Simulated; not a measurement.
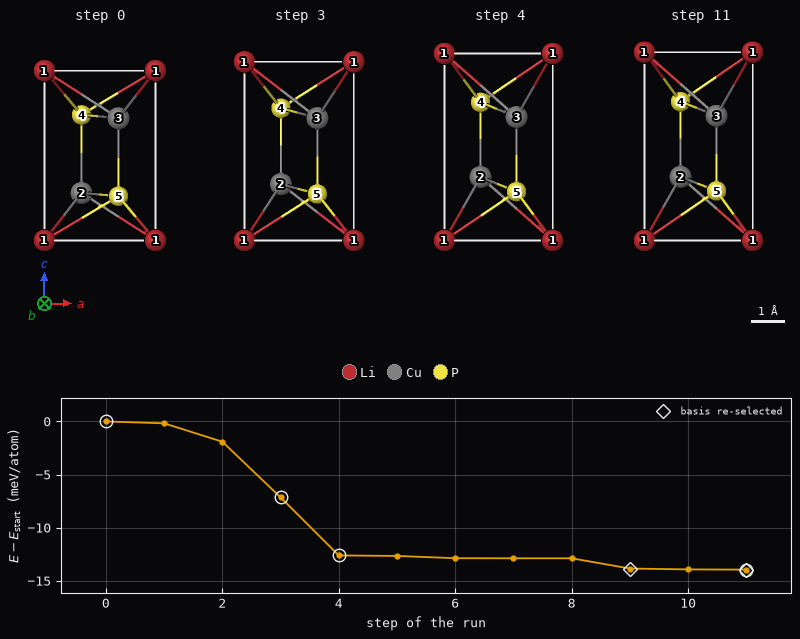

Frames of a relaxation of crystalline LiCu2P2 (built on the YAl2Si2 type), marked on the history of the run. The picture is a ball-and-stick view of the cell of the calculation, seen along the b axis.

Case: YAl2Si2 type (P-3m1, No. 164).

Computed with DFT PBE, scalar-relativistic, plane waves, PAW.

Input
```yaml
crystal:
  lattice:
    - [3.9881547015, 0.0, 0.0]
    - [-1.9940773508, 3.4538432857, 0.0]
    - [0.0, 0.0, 5.2847467491]
  atoms:
    - { symbol: Li, position: [0.0, 0.0, 0.0] }
    - { symbol: Cu, position: [0.3333333333, 0.6666666667, 0.2798893218] }
    - { symbol: Cu, position: [0.6666666667, 0.3333333333, 0.7201106782] }
    - { symbol: P, position: [0.3333333333, 0.6666666667, 0.739629815] }
    - { symbol: P, position: [0.6666666667, 0.3333333333, 0.260370185] }
basis:
  ecutwfc: 420
kpoints:
  mp_grid: { grid: [12, 12, 8] }
hamiltonian:
  xc: pbe
scf:
  occupations: { method: gaussian, width: 0.1 }
output:
  forces: true
  stress: true
  eigenvalues: true
relax:
  adjacent_minimum: "off"
  f_tol: 0.01
  max_steps: 80
  cell: { stress_tol: 0.05 }
```

Command:
```bash
dft run input.yaml --threads 1 --pin off --max-ram 2560MiB --backend cpu --events-out ev --progress --plain --runs-dir out
```

Question: What happens along the run?

Answer: After 9 accepted moves (11 points after the start) the energy has fallen by 13.9 meV per atom. The largest force component goes from 0.048 to 0.0058 eV/Å. The pressure goes from 0.04 to −0.04 GPa. At 2 points the geometry stayed and the basis and grid were re-selected for the new cell (energy shift of 1.0 meV per atom at most each time). The largest moves relative to the cell, 0.34 Å, are those of Cu2 and Cu3. Cu2 goes along +c. Largest moves by element: Cu 0.34 Å, P 0.01 Å. Li stays in place. Cell: a = b 3.988 → 3.882 Å (−2.7 %), c 5.285 → 5.860 Å (+10.9 %). Volume +5.1 %. Near-neighbour distances that change, for instance: Cu2–P4 2.855 → 3.520 Å, Li1–Cu2 2.737 → 2.990 Å, Cu2–P4 (another image) 2.430 → 2.341 Å, Li1–P4 2.682 → 2.719 Å. The space group stays P-3m1 (No. 164). The run took 3.5 min on 1 thread of Intel(R) Xeon(R) Platinum 8259CL CPU @ 2.50GHz (Skylake/Cascade Lake) (shared host), peak memory 0.6 GiB. Energy changes below include the shifts from bases selected anew. From step 0 to 3: Cu atoms move most (0.19 Å), volume +2.1 %, energy −7.1 meV per atom. From step 3 to 4: Cu atoms move most (0.14 Å), volume +2.2 %, energy −5.5 meV per atom. From step 4 to 11: volume +0.7 %, energy −1.3 meV per atom.

```
step  E − E(0), meV/atom  largest force component, eV/Å  pressure, GPa  volume, Å³/atom                      note
   0                0.00                         0.0476           0.04           14.559                          
   1               -0.18                         0.0475          -0.03           14.579                          
   2               -1.91                         0.0455           0.36           14.667                          
   3               -7.14                         0.0508           0.32           14.867                          
   4              -12.60                         0.0733           0.19           15.189                          
   5              -12.65                         0.0628          -0.11           15.232                          
   6              -12.86                         0.0042          -0.04           15.237                          
   7              -12.87                         0.0023           0.04           15.215                          
   8              -12.87                         0.0003           0.00           15.224                          
   9              -13.84                         0.0019           0.14           15.224  same geometry, new basis
  10              -13.92                         0.0058          -0.04           15.295                          
  11              -13.94                         0.0058          -0.04           15.295  same geometry, new basis
```
